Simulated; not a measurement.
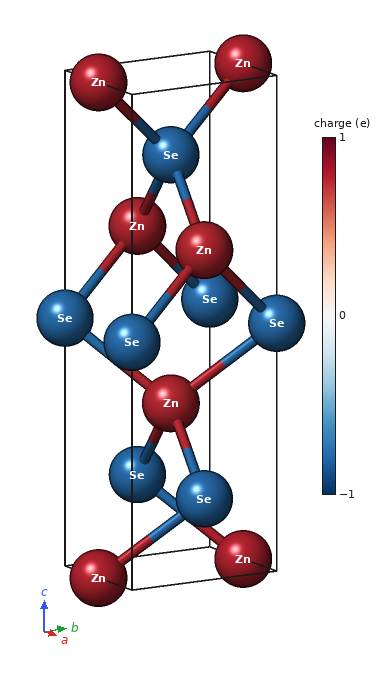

Shown here is a ball-and-stick view of the crystal, taken slightly off an axis. The parallelepiped is the cell (the run's own, in a reduced setting). The atoms of this ZnSe cell are coloured by their Bader charge.

The calculation used DFT PBE, scalar-relativistic, plane waves, PAW, with a kinetic-energy cutoff of 420 eV, k-points about 0.18 Å⁻¹ apart, Gaussian smearing of 0.02 eV, no spin polarisation.

**Interpret the colouring.**

Most positive: Zn; most negative: Se. Charges: about Zn +0.7 to +0.8 e; Se -0.8 e.

Origin of the cell: a structure type filled with these elements by a generator (whether the compound takes this form wasn't checked). Earlier steps of the study may have refined or changed the cell and positions. It went into a calculation with the program.

Timing: the PBE single point behind this (6 atoms in its input) took 9.2 min on one thread of Intel Xeon at 2.5 GHz (Skylake/Cascade Lake), with a peak memory of 1.2 GiB. The host was shared, so the time is rough. The program was a development build.
